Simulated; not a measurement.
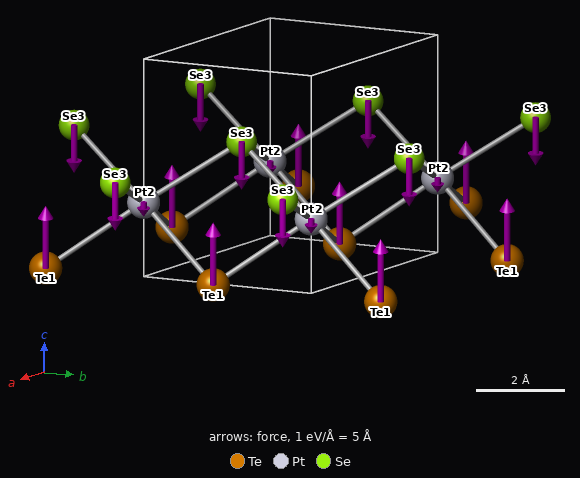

Starting geometry of crystalline TePtSe (a generated structure, set up in P3m1) with the computed forces as purple arrows. The picture is a ball-and-stick view of the cell of the calculation, seen from a free direction.

The calculation used an electronic-structure code, DFT PBE, scalar-relativistic, plane waves, PAW. Set-up: plane-wave cutoff 420 eV; k-point mesh 12 × 12 × 10; occupations gaussian; smearing width 0.1 eV; no spin polarisation; cell relaxed at fixed volume; force threshold 0.01 eV/Å; at most 30 steps.

Q: Is this structure relaxed? If not, where do the atoms go?

A: It isn't relaxed: the largest force vector, on Te1, is 0.30 eV/Å. The atoms end up moving mostly along the starting forces (cosine between the two patterns 0.98). Te1 moves most relative to the cell: 0.037 Å along +c. By element the largest moves are Te 0.037 Å, Se 0.036 Å, Pt 0.001 Å. The drawn cell changes at constant volume: a = b 3.992 → 3.953 Å (−1.0 %), c 5.289 → 5.394 Å (+2.0 %). Among the contacts that change: Te1–Pt2 2.698 → 2.673 Å, Pt2–Se3 2.632 → 2.608 Å. The space group stays P3m1 (No. 156). Over 3 accepted moves (5 points after the start) the energy falls by 14.2 meV per cell of the calculation. Largest force component: 0.3 eV/Å at the start, 0.0025 eV/Å at the end. The pressure goes from −2.80 to −0.66 GPa. The line search rejected the trial step at point 1 of the run, counted from 0. At 1 point the geometry stayed and the basis and grid were re-selected for the new cell (energy shift of less than 0.05 meV per cell of the calculation at most each time). Cost: 90 s on 1 thread of Intel(R) Xeon(R) 6975P-C (Granite Rapids), with other jobs on the host, peak memory 0.59 GiB.
